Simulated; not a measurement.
System: CeSb, space group Fm-3m (No. 225), 4 atoms in the cell, rocksalt type.

```xyz
4
Lattice="0.0000 3.1995 3.1995 6.3990 3.1995 3.1995 6.3990 6.3990 0.0000" Properties=species:S:1:pos:R:3 pbc="T T T"
Ce    3.1995    3.1995    3.1995
Sb    0.0000    0.0000    0.0000
Ce    6.3990    6.3990    3.1995
Sb    3.1995    3.1995    0.0000
```

DFT PBEsol+U, scalar-relativistic, plane waves, PAW, Ueff = 6 eV on Ce f, spin-polarised, 4×4×4 k mesh.

How will the Ce f shell be filled?

Counting eigenvalues over 0.6 as filled, Ce (atom A) has 1 filled f state (f¹), 1 up and 0 down; the eigenvalues sum to 1.1; Ce (atom B) has 1 filled f state (f¹), 0 up and 1 down; the eigenvalues sum to 1.1.

The run may have settled in a state above the lowest, so this need not be the ground state. The k mesh is coarse for this system.

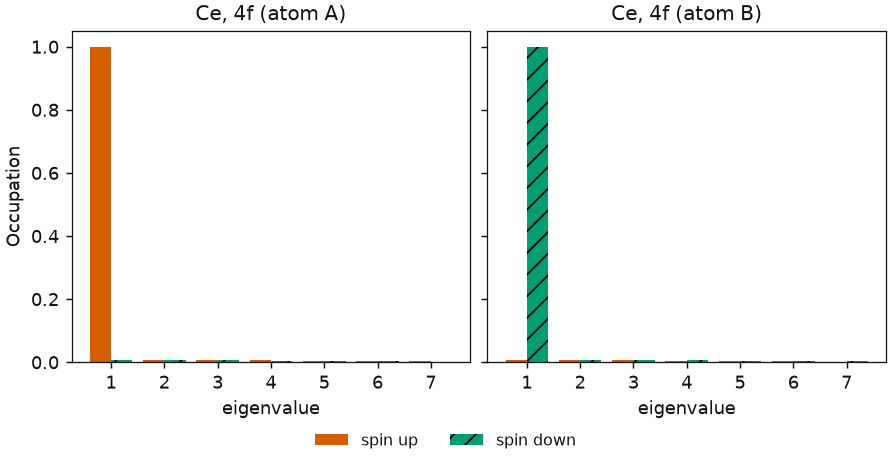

Eigenvalues of the local occupation matrix of the f shell, one panel for each unlike atom (Löwdin-orthogonalised atomic projectors).

Time and hardware: the PBEsol+U single point behind this (4 atoms in its input) needed 19 s (wall time) on 4 threads of Arm Neoverse V1, with a peak memory of 0.64 GiB. The host was shared, and the program was a development build.
